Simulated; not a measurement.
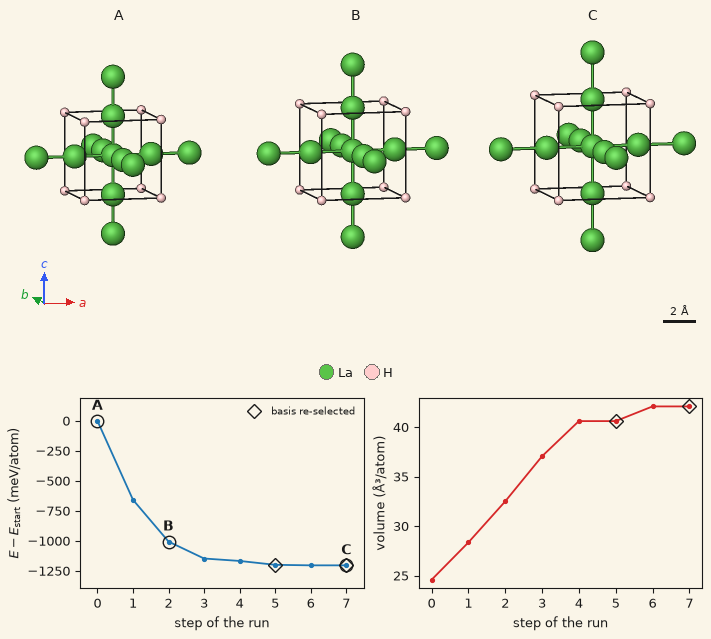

Frames of a relaxation of crystalline La4H (a generated structure, set up in Pm-3m) (coarse preliminary run), marked on the history of the run. The picture is a ball-and-stick view of the cell of the calculation, seen slightly off an axis.

These are results of DFT PBE, scalar-relativistic, plane waves, PAW, not measurements.

Input file:
```yaml
crystal:
  lattice:
    - [4.9721103, 0.0, 0.0]
    - [0.0, 4.9721103, 0.0]
    - [0.0, 0.0, 4.9721103]
  atoms:
    - { symbol: La, position: [0.5, 0.5, 0.5] }
    - { symbol: La, position: [0.0, 0.5, 0.5] }
    - { symbol: La, position: [0.5, 0.0, 0.5] }
    - { symbol: La, position: [0.5, 0.5, 0.0] }
    - { symbol: H, position: [0.0, 0.0, 0.0] }
basis:
  ecutwfc: 420
kpoints:
  mp_grid: { grid: [4, 4, 4] }
hamiltonian:
  xc: pbe
scf:
  occupations: { method: gaussian, width: 0.1 }
  lower_state_search: "off"
output:
  forces: true
  stress: true
  eigenvalues: true
relax:
  adjacent_minimum: "off"
  f_tol: 0.04
  max_steps: 70
  cell: { stress_tol: 0.4 }
```

Command:
```bash
dft run input.yaml --threads 1 --pin off --max-ram 2048MiB --backend cpu --events-out ev --progress --plain --runs-dir out
```

What happens along the run?

The atoms keep their places relative to the cell (all moves are under 0.005 Å). Cell: a = b = c 4.972 → 5.949 Å (+19.6 %). Volume +71.2 %. Near-neighbour distances that change, for instance: La2–La3 3.516 → 4.206 Å, La1–La2 2.486 → 2.974 Å. The space group stays Pm-3m (No. 221). The energy falls by 1203 meV per atom in 5 accepted moves (7 points after the start). All forces vanish by symmetry, so only the cell relaxes. Pressure: 37.29 GPa at the start and 0.21 GPa at the end. The SCF was repeated twice at an unchanged geometry on a basis and grid sized afresh for the cell, which shifted the energy by 32.3 meV per atom at most. Energy changes below include the shifts from bases selected anew. From step 0 to 2: volume +32.2 %, energy −1005 meV per atom. From step 2 to 7: volume +29.5 %, energy −198 meV per atom.

Cost: the PBE cell relaxation behind this (5 atoms in its input) took 25 s on one thread of Intel Xeon Platinum 8488C (Sapphire Rapids), with a peak memory of 0.5 GiB. The host was shared, and the program was a development build.
